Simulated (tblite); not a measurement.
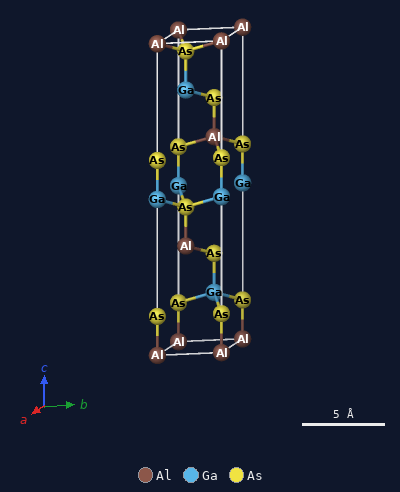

*The input geometry (ball-and-stick view of the cell 3 times as large as that of the calculation, set on its symmetry axes, seen slightly off an axis). An atom can appear more than once, as a periodic image.*

**AlGaAs2: single-point calculation**

The run: single-point calculation of AlGaAs2 (R3m, 4 atoms in the cell). Method and program: with the settings of its input (tblite 0.8.0).

The structure was built on a prototype by a generator; it need not be a known phase. The geometry comes from this level: r2SCAN. It belongs to a series of runs on one base structure; here: mixer-damping = 0.7.

**Output**
```
------------------------------------------------------------
  cycle        total energy    energy error   density error
------------------------------------------------------------
      1     -182.5884149786  -1.8347831E+02   3.6757493E-01
      2     -169.1093854451   1.3479030E+01   4.8922587E-01
      3     -189.5144495172  -2.0405064E+01   2.5103074E-01
      4     -186.9509591749   2.5634903E+00   1.7614041E-01
      5     -186.1562473814   7.9471179E-01   3.8532833E-01
      6     -187.7175421259  -1.5612947E+00   2.6064757E-01
      7     -189.9254328205  -2.2078907E+00   1.8254676E-01
      8     -189.5506725699   3.7476025E-01   1.7479637E-01
      9     -189.7823672814  -2.3169471E-01   1.3541043E-01
     10     -189.8948546727  -1.1248739E-01   8.0584296E-02
     11     -190.0581186710  -1.6326400E-01   3.2436379E-02
     12     -190.0701134284  -1.1994757E-02   2.7085054E-02
     13     -190.0850405737  -1.4927145E-02   6.6193149E-03
     14     -190.0845561573   4.8441636E-04   6.2674858E-03
     15     -190.0853944991  -8.3834174E-04   1.6913019E-03
     16     -190.0854665589  -7.2059778E-05   9.8934678E-04
     17     -190.0854839203  -1.7361460E-05   2.5874273E-04
     18     -190.0854850137  -1.0933716E-06   1.4853187E-04
     19     -190.0854855748  -5.6113035E-07   7.9156843E-05
     20     -190.0854856623  -8.7445812E-08   5.2897161E-05
     21     -190.0854856485   1.3737747E-08   4.9484732E-05
     22     -190.0854856244   2.4151035E-08   5.0328066E-05
     23     -190.0854856167   7.6866797E-09   4.5677502E-05
     24     -190.0854856246  -7.9551796E-09   4.0627557E-05
     25     -190.0854856368  -1.2143147E-08   3.6364189E-05
     26     -190.0854856461  -9.3305346E-09   3.5039371E-05
     27     -190.0854856462  -9.6093800E-11   3.5122296E-05
     28     -190.0854856470  -7.4746254E-10   3.4304722E-05
     29     -190.0854856482  -1.2651071E-09   3.3673073E-05
     30     -190.0854856479   2.7731062E-10   3.3924981E-05
     31     -190.0854856490  -1.0255405E-09   3.2998598E-05
     32     -190.0854856518  -2.8130387E-09   2.6675738E-05
     33     -190.0854856550  -3.2594585E-09   1.8695310E-05
------------------------------------------------------------

 total:                                  20.486 sec
energy_per_cell -191.57368621439556
homo -9.22631911802883
lumo -6.940829289106535
stress [[5.977951636964776, -2.033132887617611e-05, 4.5134159954508767e-07], [-2.0331328876670586e-05, 5.977928084579955, -3.19921792433425e-07], [4.5134159935819334e-07, -3.1992179257050333e-07, 5.139892789217952]]
charges [0.2594342447716782, -0.22486291239344525, -0.022427098408504147, -0.012163483759334758]
electrons 16.0
```

This output came from the following input.

**The input**
```python
import json
from ase import Atoms
from ase.build import make_supercell
from ase.units import Bohr, GPa, Hartree
from tblite.interface import Calculator

atoms = Atoms(['Al', 'Ga', 'As', 'As'],
              cell=[[2.00669048, 1.15856329, 6.5457006], [-2.00669048, 1.15856329, 6.5457006], [0.0, -2.31712658, 6.5457006]],
              scaled_positions=[[1.000326283, 0.000326283, 0.000326283], [0.49982818, 0.49982818, 0.49982818], [0.374729549, 0.374729549, 0.374729549], [0.875115988, 0.875115988, 0.875115988]],
              pbc=True)
cluster = make_supercell(atoms, [[0, 3, -3], [3, -3, 0], [-1, -1, -1]])
calc = Calculator('GFN2-xTB', cluster.numbers, cluster.positions / Bohr, lattice=cluster.cell[:] / Bohr, periodic=cluster.pbc)
calc.set('temperature', 0.02 / Hartree)
calc.set('max-iter', 150)
calc.set('mixer-damping', 0.7)
res = calc.singlepoint()
levels = res.get('orbital-energies') * Hartree
nv = round(res.get('orbital-occupations').sum() / 2)
cells = len(cluster) // len(atoms)
out = {'energy_per_cell': res.get('energy') * Hartree / cells, 'homo': levels[nv - 1], 'lumo': levels[nv],
       'stress': (-res.get('virial') * Hartree / cluster.get_volume() / GPa).tolist(), 'charges': res.get('charges')[:len(atoms)].tolist(), 'electrons': 2 * nv / cells}
json.dump(out, open('results.json', 'w'))
for key, value in out.items():
    print(key, value)
```

Launch command:
```bash
python run.py
```

**Summary**

```json
{"quantity": "outcome", "value": "converged"}
{"quantity": "space group (tolerance 0.01 Å)", "value": "R3m (160)"}
{"quantity": "electrons treated", "value": "16"}
{"quantity": "total energy", "value": "−191.5737 eV"}
{"quantity": "band gap", "value": "2.29 eV"}
{"quantity": "pressure", "value": "5.70 GPa"}
{"quantity": "hardware", "value": "1 thread of Arm Neoverse V1, 24 GiB of memory available, shared host"}
{"quantity": "wall time", "value": "21 s"}
{"quantity": "peak memory", "value": "0.22 GiB"}
```

**Remarks**

Settings chosen away from the usual ones: mixer-damping = 0.7.
